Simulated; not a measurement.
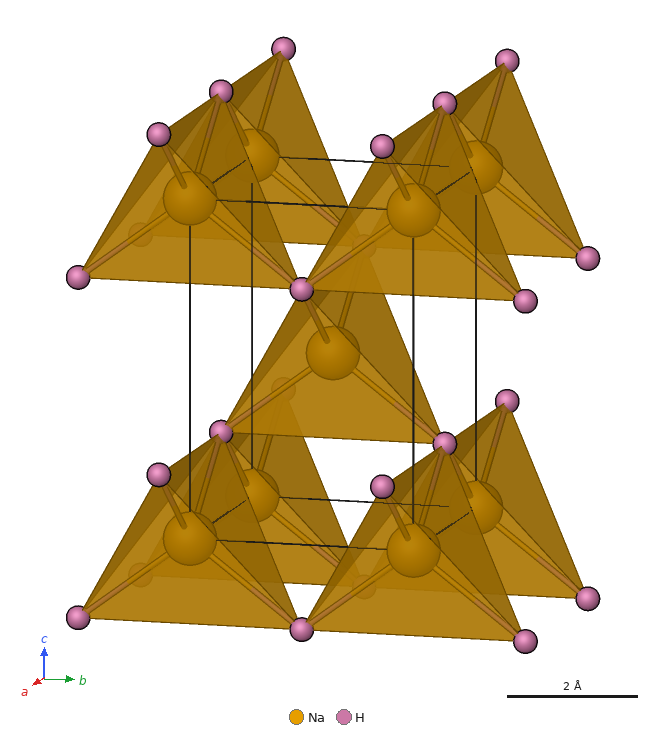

The image is a polyhedral drawing of a crystal, viewed slightly off an axis. The lines enclose the conventional unit cell; boundary atoms appear with their images. A few atoms beyond the faces are included.

NaH, space group I-4m2 (No. 119), a = 3.589 Å, b = 3.589 Å, c = 5.359 Å, α = 90.00°, β = 90.00°, γ = 90.00°. Starting structure: a structure type filled with these elements by a generator (whether the compound takes this form wasn't checked). The cell was then strained or its atoms displaced on purpose. It was run through an electronic-structure code as a DFT input.

This one geometry was computed with an electronic-structure code (DFT, plane waves, PAW) at three levels of theory: HSE06, r2SCAN and PBE. It was relaxed with r2SCAN and then strained.

Q: How does the band gap change with the level of theory?

A: PBE: a gap of 3.57 eV, indirect; r2SCAN: a gap of 4.00 eV, indirect; HSE06: a gap of 4.57 eV, indirect.

Q: Collect the results in a table.

A:
| level | cutoff (eV) | k-mesh of the run's cell | gap (eV) | pressure (GPa) |
| --- | --- | --- | --- | --- |
| HSE06 | 420 | 6×6×6 | 4.57 | 0.3 |
| r2SCAN | 500 | 8×8×8 | 4.00 | 0.2 |
| PBE | 420 | 8×8×8 | 3.57 | 0.5 |

Gaps are taken on the k-mesh, the band path or extra points of each run.

Wall-clock times with 2 atoms in the input: PBE single point, 1 s; r2SCAN single point, 2.2 s; HSE06 single point, 21 s. They ran on 4 threads of AMD EPYC 7R43 (Zen 3). Launch command: `dft run input.yaml --threads 4 --pin off --max-ram 3686MiB --backend cpu --events-out ev --progress --plain --runs-dir out`. Each time covers all that its run computed. The hosts were shared, and the program was a development build.
